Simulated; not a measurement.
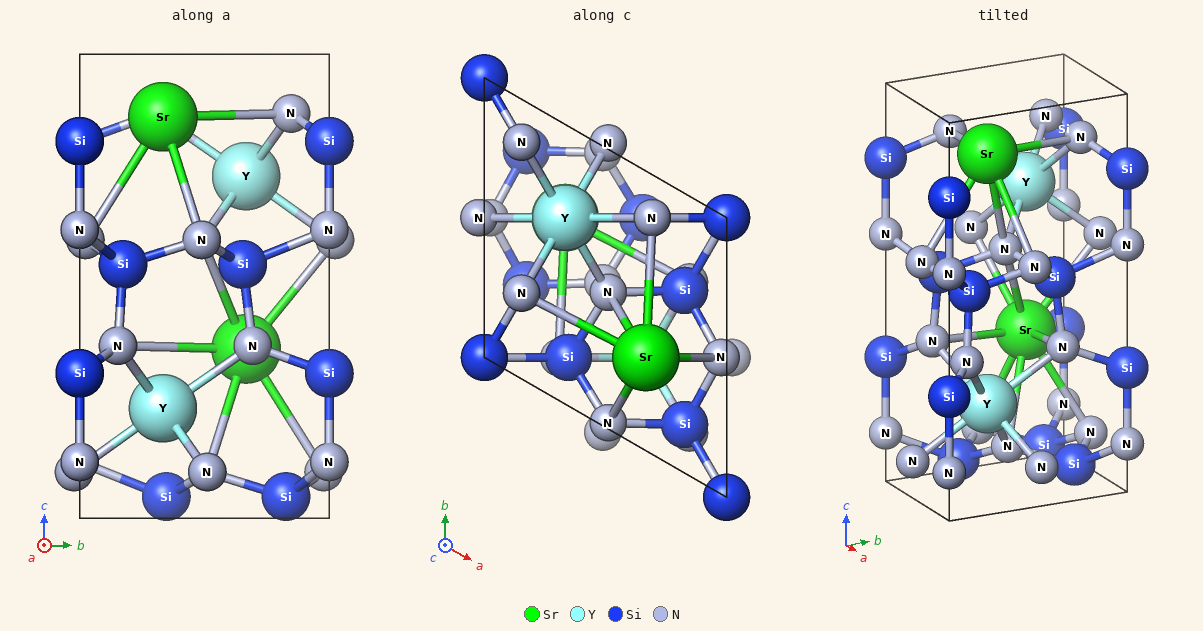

The crystal in a ball-and-stick representation, seen along the a axis, along the c axis and slightly off an axis. The outline marks the conventional unit cell.

Contacts drawn as bonds: N–Si up to 2.11 Å, N–Sr up to 3.46 Å, N–Y up to 2.87 Å (cut-off distances).

Q: What ratio of elements does the structure have?

A: SrYSi4N7. The cell holds 2 Sr, 2 Y, 8 Si, 14 N, counting shared atoms by their share.

Q: What kind of lattice is this?

A: Primitive hexagonal.

Q: What lies around Si?

A: Each Si has four N in a distorted tetrahedral arrangement.

Q: What kind of network do the bonds form?

A: The bonds build a three-dimensional framework.

The structure was taken from a structure as deposited in the Crystallography Open Database. Earlier steps of the study may have refined or changed the cell and positions. It went into a calculation with the program.

The run behind this (26 atoms in its input) took 65 s of wall time on one thread of Intel Xeon 6975P-C (Granite Rapids). The host was shared, and the program was a development build.
